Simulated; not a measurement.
# As: geometry relaxation

System: As (Pm-3m, 1 atom in the cell).
Method: DFT, PBE, PAW with the program's default frozen-core files, scalar-relativistic, no spin polarisation.

The structure was built on a prototype by a generator; it need not be a known phase. It belongs to a series of runs on one base structure; here: sc relaxed, PAW files. Figures and captions count atoms from 1; the log counts them from 0 in places.

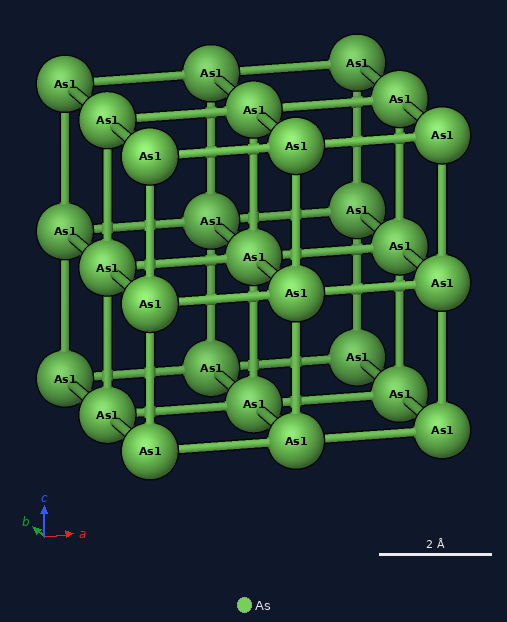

Figure 1. The structure as given in the input (ball-and-stick view of the cell of the calculation, repeated 2 × 2 × 2, seen slightly off an axis; atoms are numbered from 1 in the order of the input). Near neighbours in the crystal (not all of them lie inside the picture): As has 6 As at 2.74 Å.

**Key numbers**

- outcome: converged
- space group (tolerance 0.01 Å): Pm-3m (221)
- electrons treated: 15
- free energy: −4856.0186 eV
- Fermi energy: 11.255 eV
- pressure: −0.01 GPa
- final volume: 20.33 Å³
- largest force (length of the vector) at the end: under 0.001 eV/Å
- final cell: a = 2.729 Å, b = 2.729 Å, c = 2.729 Å, α = 90.00°, β = 90.00°, γ = 90.00°
- hardware: 1 thread of Arm Neoverse V1, 24 GiB of memory available, shared host
- wall time: 6.4 s
- peak memory: 0.31 GiB

**Input**
```yaml
crystal:
  lattice:
    - [2.7377415812, 0.0, 0.0]
    - [0.0, 2.7377415812, 0.0]
    - [0.0, 0.0, 2.7377415812]
  atoms:
    - { symbol: As, position: [0.0, 0.0, 0.0] }
kpoints:
  mp_grid: { grid: [15, 15, 15] }
scf:
  occupations: { method: fermi_dirac, width: 0.05 }
hamiltonian:
  xc: pbe
  pseudopotentials: { kind: paw }
output:
  forces: true
  stress: true
  write_density: true
  write_potential: true
  elf: true
  volumetric_format: npy
relax:
  f_tol: 0.005
  max_steps: 40
  cell: {}
```

Command:
```bash
dft run input.yaml --threads 1 --pin off --max-ram 3072MiB --backend cpu --events-out ev --progress --plain --runs-dir out
```

**Log**
```
Engine: dft, aarch64-unknown-linux-gnu
Pseudopotentials: kind: paw
Pseudopotential: As, paw, valence charge 15, recommended cutoff 420 eV (normal), As.paw
Functional definition: PBE
  parameter kappa = 0.804
  parameter beta = 0.06672455060314922
  exchange = pbe_x(kappa = kappa, mu = beta*pi^2/3)
  correlation = pbe_c(beta = beta)
Crystal: 1 atoms, lattice volume = 20.520 Å³
Basis set: ecut = 420 eV, 389 PW (Γ), exchange–correlation on 40×40×40 points (8 copies of the dense FFT grid, shifted against one another)
Bands: 12, of which v1, the nominal top of the filled ones, is band 8 counted from 1 (7 counted from 0)
Symmetry: 48 space group operations
Space group: Pm-3m (ITA 221), of the structure as read, at distance tolerance 2.7e-5 Å
k-points: 120 of 3375
Non-local potential: As, projectors of the file, l = 0: 2, l = 1: 2, l = 2: 3, l = 3: 1
PAW form: soft (Blöchl's): semilocal exchange-correlation on the pseudo side does not see the compensation charge
PAW one-centre angular grid: As, 590 points (default); XC on 64 Gauss nodes
Initial density: superposition of atomic densities (neutral atoms: chi_scale 0, normalization atom), corrected by the library's trained network
Initial wavefunctions: pseudopotential atomic-orbital guess
Functional: x = pbe(κ = 0.804, μ = 0.2195149727645171), c = pbe(β = 0.06672455060314922)
SCF iter   1: F=—  HF=-4856.018191 eV  |F-HF|=—  |Δ(HF+E_count)|=         —  Δρ=8.18e-4  dr2=1.46e-4  ethr=1.77e-3  ⟨swp⟩=5.4  Hψ=8655  notcnv=0
preconditioner: auto → none  [metal: Δε(μ)=0.047 eV  Ē_g=14.797 eV  σ=0.050 eV  W_gap=0.23  n_scr=6 (ndim 8)  ℏωp=18.3 eV  f_vac=0.002  D(μ)=0.54/eV (n_scr^D=0)  sad-step TF]
SCF iter   2: F=—  HF=-4856.018135 eV  |F-HF|=—  |Δ(HF+E_count)|=   5.62e-5  Δρ=4.72e-4  dr2=4.67e-5  ethr=9.71e-7  ⟨swp⟩=2.2  Hψ=2792  notcnv=0
SCF iter   3: F=—  HF=-4856.018185 eV  |F-HF|=—  |Δ(HF+E_count)|=   4.93e-5  Δρ=1.61e-4  dr2=7.34e-6  ethr=3.11e-7  ⟨swp⟩=2.0  Hψ=2284  notcnv=0
SCF iter   4: F=—  HF=-4856.018180 eV  |F-HF|=—  |Δ(HF+E_count)|=   4.87e-6  Δρ=7.11e-5  dr2=1.45e-6  ethr=4.90e-8  ⟨swp⟩=2.0  Hψ=2286  notcnv=0
iter 5 did not close the SCF: its close was put off for the readings that it lacked (scf_convergence_deferred on its scf_iter line)
SCF iter   5: F=-4856.018179 eV  HF=-4856.018179 eV  |F-HF|=6.86e-8  |Δ(HF+E_count)|=   8.54e-7  Δρ=1.62e-5  dr2=2.61e-8  ethr=9.69e-9  ⟨swp⟩=2.0  Hψ=2288  notcnv=0
SCF iter   6: F=-4856.018179 eV  HF=-4856.018179 eV  |F-HF|=2.79e-10  |Δ(HF+E_count)|=   9.31e-8  Δρ=9.14e-7  dr2=1.89e-10  ethr=1.74e-10  ⟨swp⟩=4.8  Hψ=7046  notcnv=0
SCF 1 converged in 6 iterations: F = -4856.018179 eV  dr2 = 1.89e-10
  greatest PAW one-centre occupation: 0.999 electrons in one spin orbital (limit 2), on the As atom at site 0 (counted from 0), in its partial waves of l = 2
relax step   1: F+E_penalty+E_count = -4856.01817898 eV  Δ(F+E_penalty+E_count) = +0.000e0 eV  max|allowed force component| = 0.000e0 eV/Å  Δτ_max = 0.0000 Å  P = -0.737 GPa  Ω = 20.520 Å³  (6 SCF iters, dr2 threshold 1.00e-7 eV, accepted)
Crystal: 1 atoms, lattice volume = 20.243 Å³
Initial density: handed on by an earlier stage of this run
Initial wavefunctions: those handed on with the density
iter 1 solved again at ethr=2.58e-7 eV; its pass at ethr=3.10e-3 eV (dr2=3.86e-5 eV) is discarded
SCF iter   1: F=—  HF=-4856.018581 eV  |F-HF|=—  |Δ(HF+E_count)|=         —  Δρ=3.98e-4  dr2=3.64e-5  ethr=2.58e-7  ⟨swp⟩=2.0  Hψ=10573  notcnv=0
preconditioner: auto → none  [metal: Δε(μ)=0.047 eV  Ē_g=14.898 eV  σ=0.050 eV  W_gap=0.22  n_scr=6 (ndim 8)  ℏωp=18.5 eV  f_vac=0.000  D(μ)=0.55/eV (n_scr^D=0)]
SCF iter   2: F=—  HF=-4856.018589 eV  |F-HF|=—  |Δ(HF+E_count)|=   8.60e-6  Δρ=2.01e-4  dr2=8.13e-6  ethr=2.43e-7  ⟨swp⟩=1.3  Hψ=1557  notcnv=0
SCF iter   3: F=—  HF=-4856.018592 eV  |F-HF|=—  |Δ(HF+E_count)|=   2.94e-6  Δρ=2.88e-5  dr2=1.39e-7  ethr=5.42e-8  ⟨swp⟩=2.1  Hψ=2176  notcnv=0
SCF iter   4: F=-4856.018592 eV  HF=-4856.018592 eV  |F-HF|=4.28e-9  |Δ(HF+E_count)|=   1.70e-7  Δρ=8.48e-6  dr2=6.51e-9  ethr=6.67e-10  ⟨swp⟩=6.9  Hψ=7158  notcnv=0
SCF 2 converged in 4 iterations: F = -4856.018592 eV  dr2 = 6.51e-9
relax step   2: F+E_penalty+E_count = -4856.01859198 eV  Δ(F+E_penalty+E_count) = -4.130e-4 eV  max|allowed force component| = 0.000e0 eV/Å  Δτ_max = 0.0000 Å  P = +0.318 GPa  Ω = 20.243 Å³  energy of the carried Pulay correction = +4.066e-5 eV  (4 SCF iters, dr2 threshold 1.00e-7 eV, accepted)
Crystal: 1 atoms, lattice volume = 20.326 Å³
iter 1 solved again at ethr=2.36e-8 eV; its pass at ethr=3.10e-3 eV (dr2=3.54e-6 eV) is discarded
SCF iter   1: F=—  HF=-4856.018654 eV  |F-HF|=—  |Δ(HF+E_count)|=         —  Δρ=1.18e-4  dr2=3.31e-6  ethr=2.36e-8  ⟨swp⟩=2.0  Hψ=10235  notcnv=0
preconditioner: auto → none  [metal: Δε(μ)=0.047 eV  Ē_g=14.867 eV  σ=0.050 eV  W_gap=0.22  n_scr=6 (ndim 8)  ℏωp=18.4 eV  f_vac=0.001  D(μ)=0.55/eV (n_scr^D=0)]
SCF iter   2: F=—  HF=-4856.018660 eV  |F-HF|=—  |Δ(HF+E_count)|=   5.57e-6  Δρ=5.91e-5  dr2=7.22e-7  ethr=2.20e-8  ⟨swp⟩=1.3  Hψ=1549  notcnv=0
SCF iter   3: F=-4856.018660 eV  HF=-4856.018660 eV  |F-HF|=3.51e-8  |Δ(HF+E_count)|=   2.31e-7  Δρ=8.46e-6  dr2=1.21e-8  ethr=6.67e-10  ⟨swp⟩=5.0  Hψ=7477  notcnv=0
SCF 3 converged in 3 iterations: F = -4856.018660 eV  dr2 = 1.21e-8
relax step   3: F+E_penalty+E_count = -4856.01866013 eV  Δ(F+E_penalty+E_count) = -6.815e-5 eV  max|allowed force component| = 0.000e0 eV/Å  Δτ_max = 0.0000 Å  P = -0.005 GPa  Ω = 20.326 Å³  energy of the carried Pulay correction = +2.846e-5 eV  (3 SCF iters, dr2 threshold 1.00e-7 eV, accepted)
Initial wavefunctions: pseudopotential atomic-orbital guess (no wavefunctions were taken with the density)
iter 1 solved again at ethr=2.54e-8 eV; its pass at ethr=3.10e-3 eV (dr2=3.81e-6 eV) is discarded
SCF iter   1: F=—  HF=-4856.018626 eV  |F-HF|=—  |Δ(HF+E_count)|=         —  Δρ=1.19e-5  dr2=1.77e-8  ethr=2.54e-8  ⟨swp⟩=2.8  Hψ=12324  notcnv=0
SCF iter   2: F=—  HF=-4856.018631 eV  |F-HF|=—  |Δ(HF+E_count)|=   4.99e-6  Δρ=5.60e-6  dr2=2.93e-9  ethr=1.18e-10  ⟨swp⟩=2.0  Hψ=2250  notcnv=0
SCF iter   3: F=—  HF=-4856.018631 eV  |F-HF|=—  |Δ(HF+E_count)|=   3.60e-9  Δρ=1.76e-6  dr2=2.69e-10  ethr=1.95e-11  ⟨swp⟩=2.0  Hψ=1733  notcnv=0
SCF iter   4: F=-4856.018631 eV  HF=-4856.018631 eV  |F-HF|=1.82e-12  |Δ(HF+E_count)|=  3.19e-10  Δρ=1.80e-7  dr2=3.34e-12  ethr=1.00e-12  ⟨swp⟩=3.3  Hψ=6056  notcnv=0
SCF 4 converged in 4 iterations: F = -4856.018631 eV  dr2 = 3.34e-12
relax step   4: F+E_penalty+E_count = -4856.01863090 eV  Δ(F+E_penalty+E_count) = +2.924e-5 eV  max|allowed force component| = 0.000e0 eV/Å  Δτ_max = 0.0000 Å  P = -0.005 GPa  Ω = 20.326 Å³  stress off target by 5.08e-3 GPa  SCF on the basis re-selected at this cell (its energy is not comparable with the rows above)  (4 SCF iters)
```

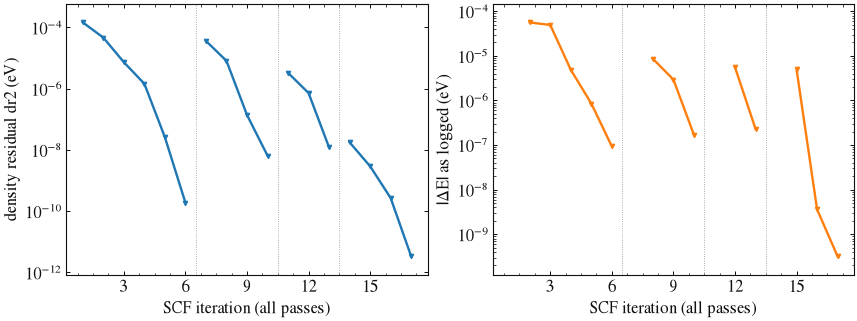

Figure 2. Convergence of the self-consistent field: density residual dr2 and size of the energy change against the SCF iteration. The dotted lines part the SCF passes of the relaxation: geometry steps, rejected trials and re-solves on a re-selected basis. The passes take 6, 4, 3 and 4 iterations.

```
basis re-selected at this cell: Δ(F+E_penalty+E_count) = +2.924e-5 eV, ΔP = -0.000 GPa vs the last step (what re-selecting the basis moved, of the pressure what is left beyond the Pulay correction that the steps carried, after the strain that the cell walked since its last selection, with what the two solves' SCF thresholds leave and, on support functions, any second-order correction that the steps lacked; it is no measure of the basis error at this ecutwfc). This SCF's stress stands 5.08e-3 GPa from its target on what of the cell is left free (relax.cell.stress_tol is 5.00e-2 GPa) and its largest allowed force component is 0.00e0 eV/Å (relax.f_tol is 5.00e-3 eV/Å): within both
SCF converged after 4 iterations
Free energy (F): -4856.018631 eV
Harris-Foulkes:  -4856.018631 eV  (|F-HF|=1.82e-12)
Internal energy: -4856.014371 eV  (E = F + TS)
E sigma→0 (E₀):  -4856.016501 eV
Entropy (-TS):   -0.004260 eV (-4.260 meV/atom)
Fermi energy:    11.255253 eV
--- Per-component energies (eV) ---
  E_band       = -221.407242
  E_kinetic    = 102.261450
  E_local      = -1572.502176  (includes V_loc(G=0)·N_el)
  E_nonlocal   = -670.626886
  E_hartree    = 882.964801
  E_xc         = -79.179649
  E_vxc        = -79.185882  (∫ρ·V_xc dr)
  E_paw        = -1834.736777  (= ΣΔE_a)
  E_vpaw       = 232.716675  (= ΣTr[D̂ρ^β])
  E_aug_tail   = 0.000007  (compensation charges beyond the density's cutoff)
  E_ewald      = -1684.195142
  E_smearing   = -0.004260  (= −TS)
  E_closure    = -0.000000  (closes the sum)
  Σ components = -4856.018631   (vs F -4856.018631, Δ=0.00e0)
--- Forces (eV/Å), atoms counted from 1 ---
  atom   1  As     0.00000000     0.00000000     0.00000000
  max |Σ_I F_I| component: 2.47e-32 eV/Å
--- Stress (GPa, compression-positive) ---
       -0.005083      -0.000000       0.000000
       -0.000000      -0.005083       0.000000
        0.000000       0.000000      -0.005083
  P = ⅓ Tr σ = -0.0051 GPa (-0.051 kbar)
--- Band table (eV; the first three rows and the last of 120) ---
  k-point 0: bands = ["-24.7773", "-24.7773", "-24.6835", "-24.6835", "-24.6835", "-3.5095", "15.2685", "15.2685", "15.2685", "19.7916", "19.7916", "21.5380"]
  k-point 1: bands = ["-24.7772", "-24.7737", "-24.6846", "-24.6846", "-24.6834", "-3.4298", "14.2266", "15.3384", "15.3384", "19.8650", "20.5324", "22.0647"]
  k-point 2: bands = ["-24.7767", "-24.7635", "-24.6875", "-24.6875", "-24.6832", "-3.1923", "12.3002", "15.5436", "15.5436", "20.0834", "21.1711", "24.0119"]
  k-point 119: bands = ["-24.7336", "-24.7335", "-24.7335", "-24.6458", "-24.6458", "5.7824", "9.4569", "9.4569", "9.6243", "17.2145", "17.3746", "17.3746"]
--- Relaxed structure (3 steps of the walk, 3 accepted, 1 SCFs on fresh bases) ---
  F+E_penalty+E_count = -4856.01863090 eV   max|allowed force component| = 0.000e0 eV/Å   (the final SCF, on the basis selected at the relaxed cell)
  cell:  # Å, volume = 20.3259 Å³
    - [2.72908325231361, 6.419766481290786e-35, -1.925929944387236e-34]
    - [-1.6049416203226962e-34, 2.72908325231361, 0.0]
    - [-4.49383653690355e-34, 0.0, 2.72908325231361]
  atoms:
    - { symbol: As, position: [0.0, 0.0, 0.0] }
```

**File rho_z.tsv**
```
# z_ang	rho[e/angstrom^3]
# format = dft-planar-average/11
# lattice	2.729083252	0.000000000	-0.000000000
# lattice	-0.000000000	2.729083252	0.000000000
# lattice	-0.000000000	0.000000000	2.729083252
# sites	1
# site	33	0.000000000	0.000000000	0.000000000
0.000000	2.341400e0
0.136454	2.091349e0
0.272908	1.513340e0
0.409362	9.357148e-1
0.545817	5.479454e-1
0.682271	3.434372e-1
0.818725	2.426695e-1
0.955179	1.869578e-1
1.091633	1.521885e-1
1.228087	1.324097e-1
1.364542	1.260503e-1
1.500996	1.324097e-1
1.637450	1.521885e-1
1.773904	1.869578e-1
1.910358	2.426695e-1
2.046812	3.434372e-1
2.183267	5.479454e-1
2.319721	9.357148e-1
2.456175	1.513340e0
2.592629	2.091349e0
```

**File v_z.tsv**
```
# z_ang	v_es[eV]	v_tot[eV]
# format = dft-planar-average/11
# xc	pbe
# density_cutoff_ev	1680
# datasets	As=:simpson_from_first_knot:soft
# lattice	2.729083252	0.000000000	-0.000000000
# lattice	-0.000000000	2.729083252	0.000000000
# lattice	-0.000000000	0.000000000	2.729083252
# sites	1
# site	33	0.000000000	0.000000000	0.000000000
0.000000	6.971648e0	-6.000790e0
0.136454	6.745371e0	-6.110796e0
0.272908	6.220059e0	-6.276418e0
0.409362	5.802278e0	-6.100966e0
0.545817	5.991619e0	-5.143961e0
0.682271	7.119603e0	-3.205894e0
0.818725	9.023506e0	-5.103427e-1
0.955179	1.098999e1	2.196283e0
1.091633	1.232401e1	4.095988e0
1.228087	1.298982e1	5.025043e0
1.364542	1.320406e1	5.277567e0
1.500996	1.298982e1	5.025043e0
1.637450	1.232401e1	4.095988e0
1.773904	1.098999e1	2.196283e0
1.910358	9.023506e0	-5.103427e-1
2.046812	7.119603e0	-3.205894e0
2.183267	5.991619e0	-5.143961e0
2.319721	5.802278e0	-6.100966e0
2.456175	6.220059e0	-6.276418e0
2.592629	6.745371e0	-6.110796e0
```

**Trajectory as extended XYZ (Å, eV, eV/Å), 4 frames, from step=1 to step=4**
```
1
Lattice="2.7377 0.0000 0.0000 0.0000 2.7377 0.0000 0.0000 0.0000 2.7377" Properties=species:S:1:pos:R:3:forces:R:3 step=1 energy=-4856.01818 pressure_GPa=-0.74
As    0.0000    0.0000    0.0000    0.0000   0.0000   0.0000
1
Lattice="2.7254 0.0000 0.0000 0.0000 2.7254 0.0000 0.0000 0.0000 2.7254" Properties=species:S:1:pos:R:3:forces:R:3 step=2 energy=-4856.01859 pressure_GPa=0.32
As    0.0000    0.0000    0.0000    0.0000   0.0000   0.0000
1
Lattice="2.7291 0.0000 0.0000 0.0000 2.7291 0.0000 0.0000 0.0000 2.7291" Properties=species:S:1:pos:R:3:forces:R:3 step=3 energy=-4856.01866 pressure_GPa=-0.00
As    0.0000    0.0000    0.0000    0.0000   0.0000   0.0000
1
Lattice="2.7291 0.0000 0.0000 0.0000 2.7291 0.0000 0.0000 0.0000 2.7291" Properties=species:S:1:pos:R:3:forces:R:3 step=4 energy=-4856.01863 pressure_GPa=-0.01
As    0.0000    0.0000    0.0000    0.0000   0.0000   0.0000
```

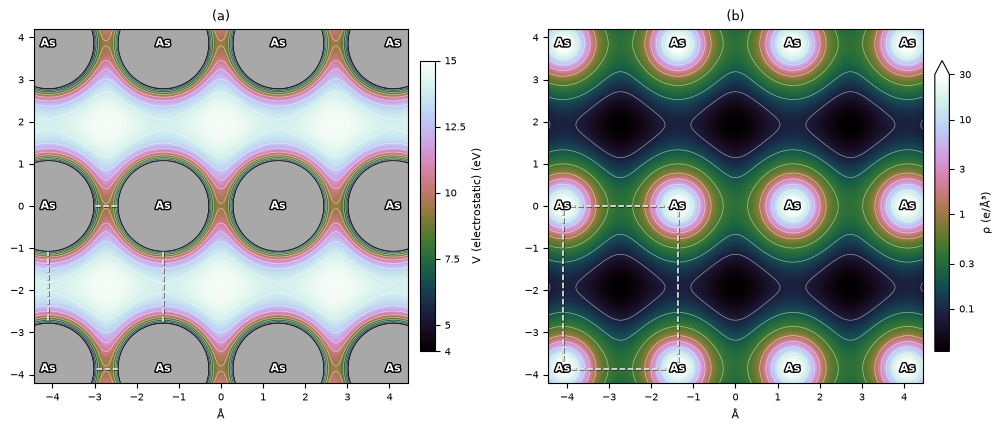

Figure 3. (a) electrostatic potential energy of an electron; (b) valence pseudo-density on the (101) plane of the conventional cell. Grey discs, where drawn, cover atomic cores. Atoms in the plane: As. As–As (2.73 Å): ρ at the midpoint is about 0.34 e/Å³. Away from the nuclei the density in this plane falls to 0.04 e/Å³ at its lowest. Outside the cores the potential energy rises away from the atoms and is highest about 2.3 Å from the nearest atoms; outside the discs it spans about 10 eV, and its zero is arbitrary. The plotted fields are those of the smooth pseudo-waves, so they aren't physical inside the PAW spheres.

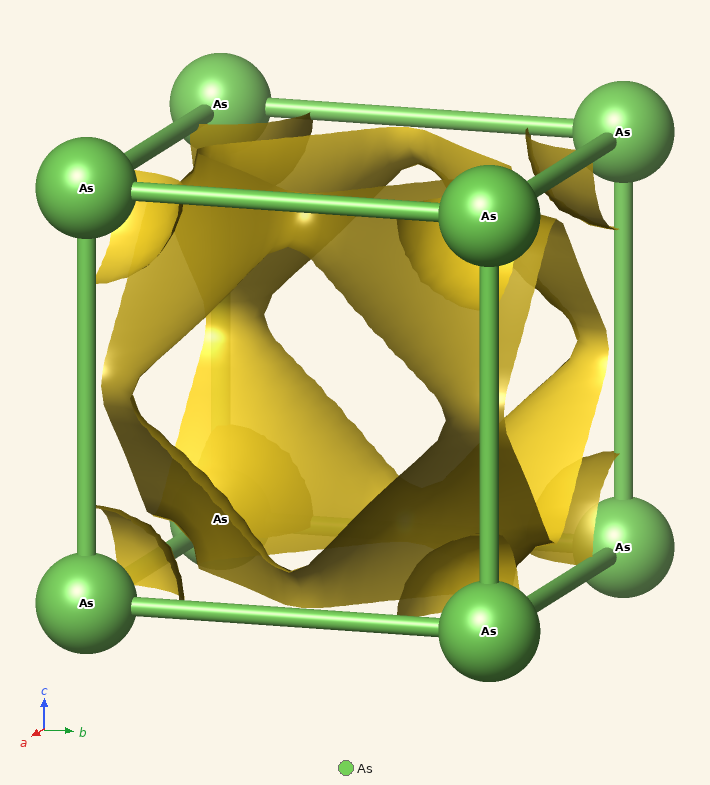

Figure 4. Isosurface of the electron localisation function at 0.55 (yellow), seen slightly off an axis. Only the valence region is drawn (cores and ρ < 0.01 e/Å³ removed). Sticks mark near contacts. The outline is the cell set on symmetry axes. Profiles from the grid: As–As (2.73 Å): the ELF peaks at about 0.65 between the atoms.
